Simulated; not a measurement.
Sr2HfO4

```yaml
crystal:
  lattice:
    - [5.23357, 0.00000, 0.00000]
    - [0.00000, 5.23357, 0.00000]
    - [0.00000, 0.00000, 11.46885]
  atoms:
    - { symbol: Sr, position: [0.00000, 0.00000, 0.50000] }
    - { symbol: Sr, position: [0.50000, 0.50000, 0.00000] }
    - { symbol: Sr, position: [0.50000, 0.00000, 0.25000] }
    - { symbol: Sr, position: [0.00000, 0.50000, 0.75000] }
    - { symbol: Hf, position: [0.00000, 0.00000, 0.00000] }
    - { symbol: Hf, position: [0.50000, 0.50000, 0.50000] }
    - { symbol: O, position: [0.18231, 0.24547, 0.90202] }
    - { symbol: O, position: [0.68231, 0.74547, 0.40202] }
    - { symbol: O, position: [0.31769, 0.25453, 0.40202] }
    - { symbol: O, position: [0.81769, 0.75453, 0.90202] }
    - { symbol: O, position: [0.75453, 0.18231, 0.09798] }
    - { symbol: O, position: [0.25453, 0.68231, 0.59798] }
    - { symbol: O, position: [0.24547, 0.81769, 0.09798] }
    - { symbol: O, position: [0.74547, 0.31769, 0.59798] }
```

Space group I-4; a cell that goes back to a database of computed crystals (as listed there, or changed since), not necessarily the ambient phase; started from the Al2ZnS4-82 prototype, which need not be the ambient phase.

Method: DFT, r2SCAN+rVV10, plane waves, PAW.

In a PAW calculation such maps are meaningful between the atoms, not at the nuclei.

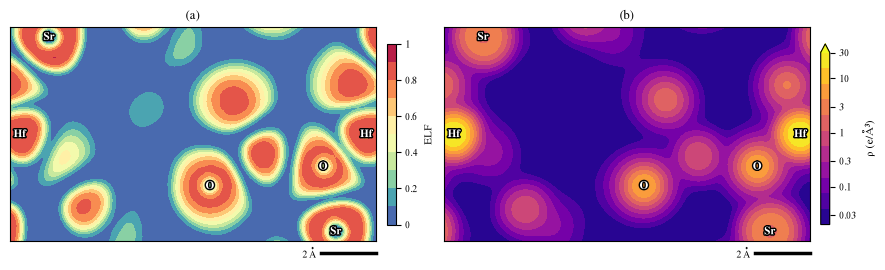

Figure 1. (a) ELF; (b) valence electron density on the (111) plane of the conventional cell.

What do the fields say about this system?

The section cuts through Sr, Hf and O sites.
Atoms just off the plane (Sr, 0.9 Å away and O, 0.6 Å away) can leave unmarked features too.
Hf–O (1.96 Å): ρ is about 1.1 e/Å³ halfway; the ELF peaks at about 0.80 in the valence shell of O, 0.6 Å from its nucleus, and drops to about 0.20 between the two atoms; no localised pair shows between them.
Sr–O (2.41 Å): ρ at the midpoint is about 0.31 e/Å³; the ELF peaks at about 0.80 in the valence shell of O, 0.6 Å from its nucleus, and drops to about 0.10 between the two atoms; a closed-shell, largely ionic contact.
Between the atoms the lowest density in this plane is 0.004 e/Å³.
The features right at Sr and Hf lie inside the PAW spheres, where the map follows smoothed inner orbitals and isn't to be read closely.

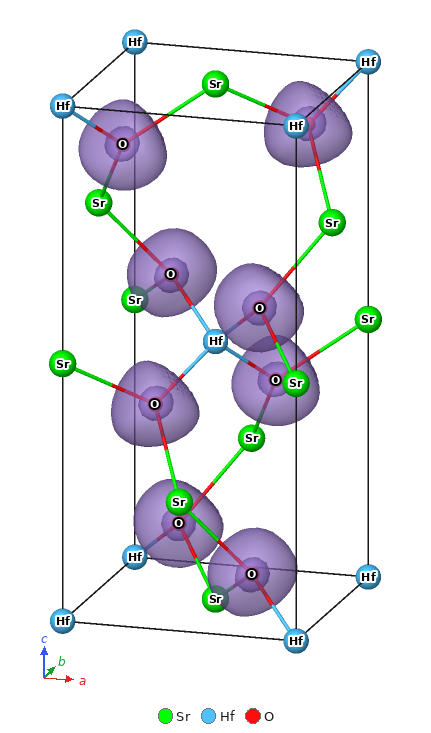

Figure 2. Isosurface of the electron localisation function at 0.7 (purple), seen slightly off an axis. Core shells and regions of very low density are left out. Sticks mark near contacts.

Where are the electrons localised?

The ELF exceeds this value in eight regions wrapped around O (the valence shell of each), counted in one cell of 14 atoms. Regions shared between cells count once. Along the contacts the grid gives the following. Sr–O (2.39 Å): the ELF peaks at about 0.85 in the valence shell of O, 0.6 Å from its nucleus, and drops to about 0.10 between the two atoms; an ionic contact with no shared pair.

Does the calculation make it a metal, or give it a gap?

It is gapped, with a Kohn–Sham gap of 3.4 eV at the computed k-points (the band edges may lie off the mesh, which would make the gap smaller).

The r2SCAN+rVV10 single point behind this (7 atoms in its input) took 65 s (wall time) on 2 threads of AMD EPYC 7R13 (Zen 3), with a peak memory of 1.7 GiB. The command was `dft run input.yaml --threads 2 --pin off --max-ram 29491MiB --backend cpu --events-out ev --progress --plain --runs-dir out`. The host was shared with other jobs. The program was a development build.
